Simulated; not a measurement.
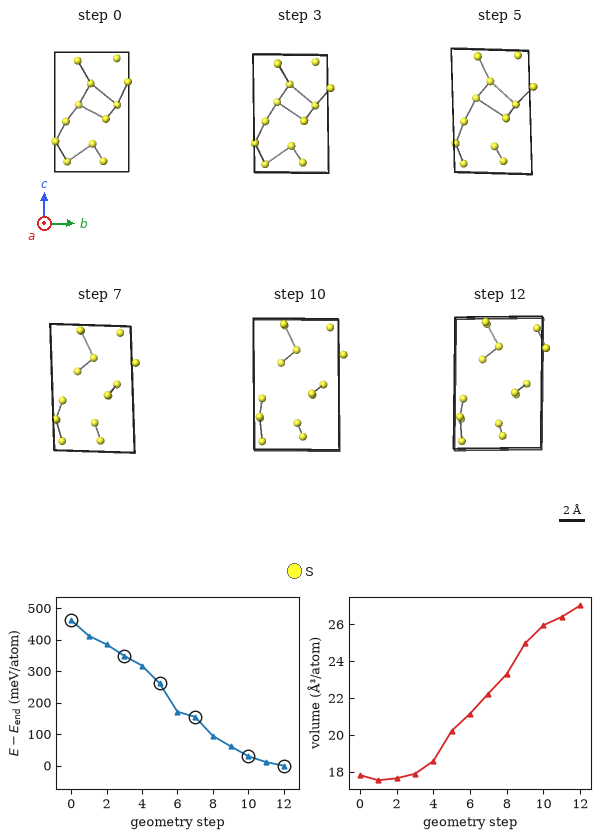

Frames of a relaxation of solid S (a generated structure, set up in P1) (coarse preliminary run), marked on the history of the run. Style: ball-and-stick. Shown: the cell of the calculation, along the a axis.

Theory: DFT PBE, scalar-relativistic, plane waves, PAW.

Input file:
```yaml
crystal:
  lattice:
    - [1.765046156, -3.0670730255, -0.0799717022]
    - [-5.2938240761, -3.0663141609, 0.002794544]
    - [0.1146536105, -0.1896457288, -9.887006683]
  atoms:
    - { symbol: S, position: [0.9539932782, 0.6604908521, 0.0870590757] }
    - { symbol: S, position: [0.5096436583, 0.1694091434, 0.0835813418] }
    - { symbol: S, position: [0.9784115689, 0.990244055, 0.7515060424] }
    - { symbol: S, position: [0.5266318607, 0.4874765668, 0.7384800357] }
    - { symbol: S, position: [0.9986491607, 0.6926470052, 0.4412333181] }
    - { symbol: S, position: [0.5326931343, 0.1522372577, 0.4187927645] }
    - { symbol: S, position: [0.4904593542, 0.8455101436, 0.5587725468] }
    - { symbol: S, position: [0.0225672759, 0.3251746836, 0.5597232599] }
    - { symbol: S, position: [0.5629978028, 0.5139851188, 0.2327424941] }
    - { symbol: S, position: [-0.0053216013, 0.0115060776, 0.2522462125] }
    - { symbol: S, position: [0.419700907, 0.839289435, 0.9481450626] }
    - { symbol: S, position: [0.0095736003, 0.3120296612, 0.9277178458] }
basis:
  ecutwfc: 420
kpoints:
  mp_grid: { grid: [6, 4, 2] }
hamiltonian:
  xc: pbe
scf:
  occupations: { method: gaussian, width: 0.2 }
  lower_state_search: "off"
output:
  forces: true
  stress: true
  eigenvalues: true
relax:
  adjacent_minimum: "off"
  f_tol: 0.025
  max_steps: 60
  cell: { stress_tol: 0.25 }
```

Launched with:
```bash
dft run input.yaml --threads 1 --pin off --max-ram 2560MiB --backend cpu --events-out ev --progress --plain --runs-dir out
```

**Describe the path.**

The run was cut off at its time limit before the relaxation converged, so the last structure is only a point on the way. Over 12 geometry steps the energy falls by 462 meV per atom. Largest force component: 1.3 eV/Å at the start, 0.57 eV/Å at the end. Pressure: 0.49 GPa at the start and 0.40 GPa at the end. The largest move relative to the cell is that of S8, 1.43 Å along [−1 0 3]. The volume changes by +51.6 %, with a 3.540 → 4.163 Å (+17.6 %), b 6.118 → 7.212 Å (+17.9 %), c 9.889 → 10.908 Å (+10.3 %), α 90.1° → 88.7°, β 87.4° → 82.6°, γ 89.8° → 92.7°. Among the contacts that change: S1–S11 2.369 → 4.468 Å, S6–S8 2.466 → 4.319 Å, S6–S8 (another image) 2.509 → 4.128 Å, S5–S8 2.539 → 4.040 Å. New near contacts form: S3–S11 (2.87 → 2.26 Å). Near contacts open: S1–S11 (2.37 → 4.47 Å), S2–S12 (2.55 → 3.73 Å), S5–S8 (2.54 → 4.04 Å), S6–S8 (2.47 → 4.32 Å). Bond angles that change, for instance: S10–S2–S11 98.6° → 124.9°, S2–S10–S6 82.1° → 104.7°, S5–S7–S6 89.9° → 104.4°. The space group stays P1 (No. 1). From step 0 to 3: S3 moves most (0.52 Å), volume +0.4 %, energy −113 meV per atom. From step 3 to 5: S11 moves most (0.37 Å), volume +13.0 %, energy −88.0 meV per atom. From step 5 to 7: S1 moves most (0.38 Å), volume +10.0 %, energy −106 meV per atom. From step 7 to 10: S8 moves most (0.49 Å), volume +16.6 %, energy −125 meV per atom. From step 10 to 12: S11 moves most (0.39 Å), volume +4.1 %, energy −30.1 meV per atom.

| step | E − E(0), meV/atom | largest force component, eV/Å | pressure, GPa | volume, Å³/atom |
| --- | --- | --- | --- | --- |
| 0 | 0.00 | 1.2989 | 0.49 | 17.828 |
| 1 | -50.07 | 0.6484 | 0.95 | 17.545 |
| 2 | -77.28 | 0.7294 | 0.68 | 17.651 |
| 3 | -113.37 | 0.8659 | 1.08 | 17.893 |
| 4 | -144.60 | 2.1001 | 2.92 | 18.582 |
| 5 | -201.35 | 1.6535 | 2.36 | 20.222 |
| 6 | -291.16 | 1.0543 | 0.99 | 21.157 |
| 7 | -307.39 | 1.8357 | 4.14 | 22.249 |
| 8 | -368.14 | 1.2230 | 1.15 | 23.307 |
| 9 | -400.78 | 0.7643 | 0.77 | 24.972 |
| 10 | -432.39 | 0.6016 | 0.00 | 25.953 |
| 11 | -451.14 | 0.4550 | 0.35 | 26.411 |
| 12 | -462.50 | 0.5689 | 0.40 | 27.024 |

Time and hardware: the PBE cell relaxation behind this (12 atoms in its input) was stopped at its time limit after 5.3 min of wall time on one thread of Arm Neoverse V2, with a peak memory of 0.48 GiB. The host was shared, and the program was a development build.
